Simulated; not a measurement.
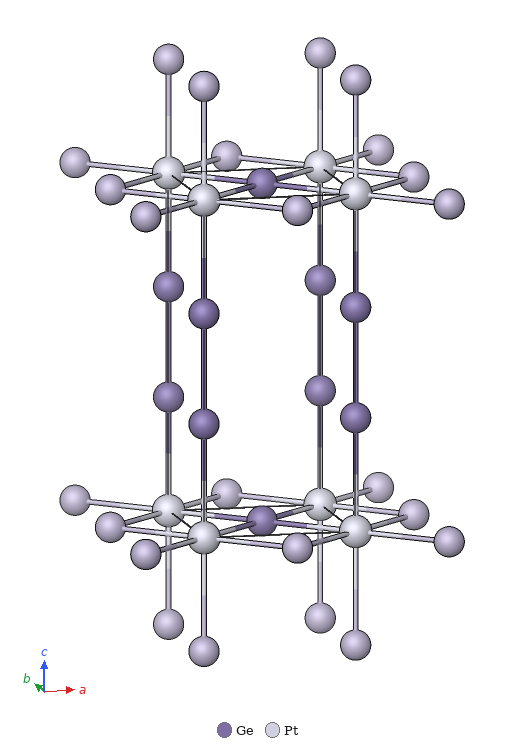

This ball-and-stick model is shown slightly off an axis. The conventional unit cell is drawn as a box. Bonded atoms from the next cells complete the picture, in fainter colours. Cell: a = 3.51 Å, b = 3.51 Å, c = 7.73 Å, α = 90.00°, β = 90.00°, γ = 90.00°.

The initial geometry was a random cell made by a generator, so it need not be a real form of the compound. Earlier steps of the study may have refined or changed the cell and positions. It was run through an electronic-structure code as a DFT input.

What can be read from this drawing?

Answer. The material is Ge$_{3}$Pt. It is primitive tetragonal, space group P4/mmm (No. 123). Cell content: 3 Ge, 1 Pt, that is 1 formula unit. Pt bonds to six Ge in an octahedral arrangement at about 2.5 to 2.6 Å. Ge takes two kinds of site: 2g with one Ge and one Pt in a linear arrangement (about 2.5 Å to Ge, 2.6 Å to Pt); 1c with four Pt in a square planar arrangement at about 2.5 Å. The bonds build a three-dimensional framework.

Method used: DFT PBE, scalar-relativistic, plane waves, PAW. It ran with a kinetic-energy cutoff of 420 eV, Brillouin-zone sampling on a 14×14×6 mesh, Gaussian smearing of 0.1 eV, no spin polarisation.

Is it conducting or gapped at this level?

Answer. No gap: in this calculation bands cross the Fermi level.

What net charge does each kind of atom have (Bader)?

Answer. Ge +0.10 to +0.63 e; Pt -0.82 e.

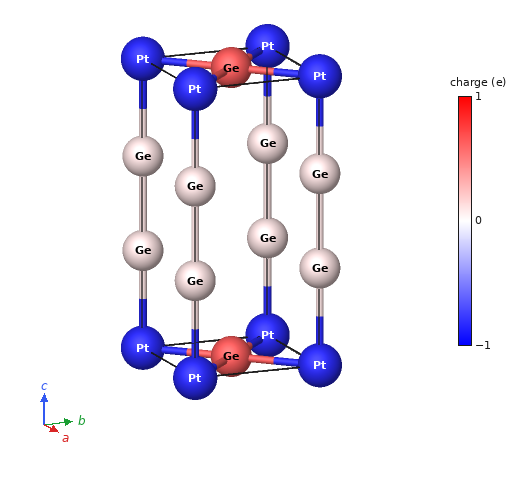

The atoms coloured by those charges. The run's cell of 4 atoms is drawn.

Can this geometry be taken as optimised?

Answer. Yes. All forces vanish to within 0.01 eV/Å. The pressure is 0.0 GPa, close to zero.

The PBE single point behind this (4 atoms in its input) took 3.4 min on one thread of Intel Xeon at 2.5 GHz (Skylake/Cascade Lake), with a peak memory of 0.8 GiB. Command: `dft run input.yaml --threads 1 --pin off --max-ram 2560MiB --backend cpu --events-out ev --progress --plain --runs-dir out`. The host was shared, and the program was a development build.
